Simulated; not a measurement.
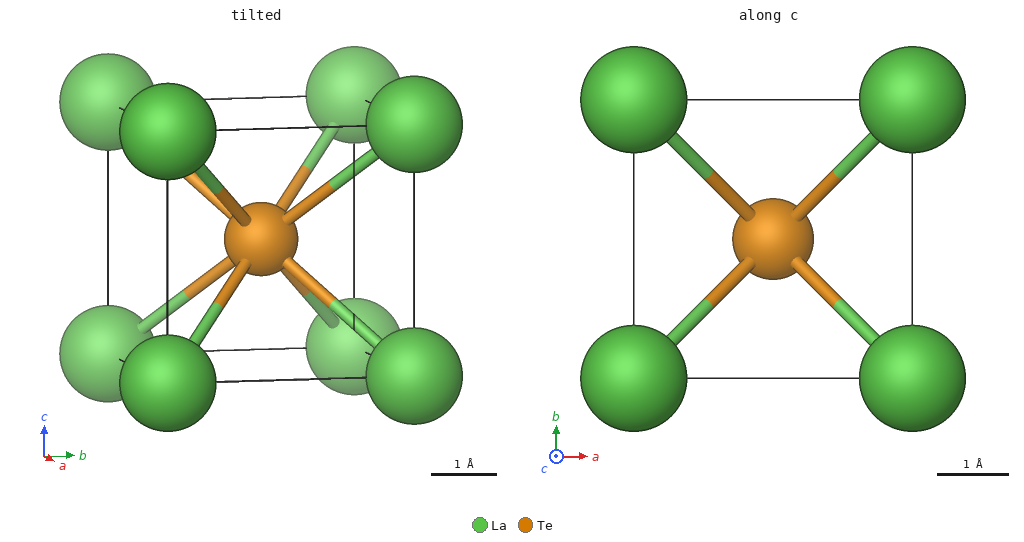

The structure above is drawn in ball-and-stick style and viewed slightly off an axis and along the c axis. Thin lines show the conventional unit cell, with boundary atoms drawn in all their periodic places.

LaTe, caesium chloride (CsCl, B2) type, space group Pm-3m (No. 221), a = 3.938 Å, b = 3.938 Å, c = 3.938 Å, α = 90.00°, β = 90.00°, γ = 90.00°. The cell started as a structure type filled with these elements by a generator (whether the compound takes this form wasn't checked). The cell was then strained or its atoms displaced on purpose. An electronic-structure calculation with the program was run on it.

This one geometry was computed with an electronic-structure code (DFT, plane waves, PAW) at five levels of theory: PBE, PBEsol, LDA, PBE with spin-orbit coupling and r2SCAN.

Which level gives the highest pressure at this volume, and what does that say about its equilibrium volume?

Answer. Highest: PBE (-0.1 GPa), PBE with spin-orbit coupling (0.0 GPa) and r2SCAN (0.3 GPa), which points to the largest equilibrium volume. Lowest, with the smallest volume: LDA (-4.5 GPa). Levels within 0.5 GPa of each other can't be told apart.

How does the band gap change with the level of theory?

Answer. All levels give a metal.

Collect the results in a table.

Answer.
| level | cutoff (eV) | k-mesh of the run's cell | gap (eV) | pressure (GPa) |
| --- | --- | --- | --- | --- |
| PBE | 420 | 10×10×10 | metal | -0.1 |
| PBEsol | 420 | 10×10×10 | metal | -3.0 |
| LDA | 420 | 10×10×10 | metal | -4.5 |
| PBE with spin-orbit coupling | 420 | 10×10×10 | metal | 0.0 |
| r2SCAN | 500 | 10×10×10 | metal | 0.3 |

Gaps are taken on the k-mesh or band path of each run.

Wall times with 2 atoms in the input: PBE single point, 1.7 s; LDA single point, 2.2 s; PBEsol single point, 2.2 s; r2SCAN single point, 5.4 s; PBE single point with spin-orbit coupling, 19 s. They ran on 2 threads of Arm Neoverse V2. Launch command: `dft run input.yaml --threads 2 --pin off --max-ram 2662MiB --backend cpu --events-out ev --progress --plain --runs-dir out`. This isn't a like-for-like benchmark. The hosts were shared, and the program was a development build.
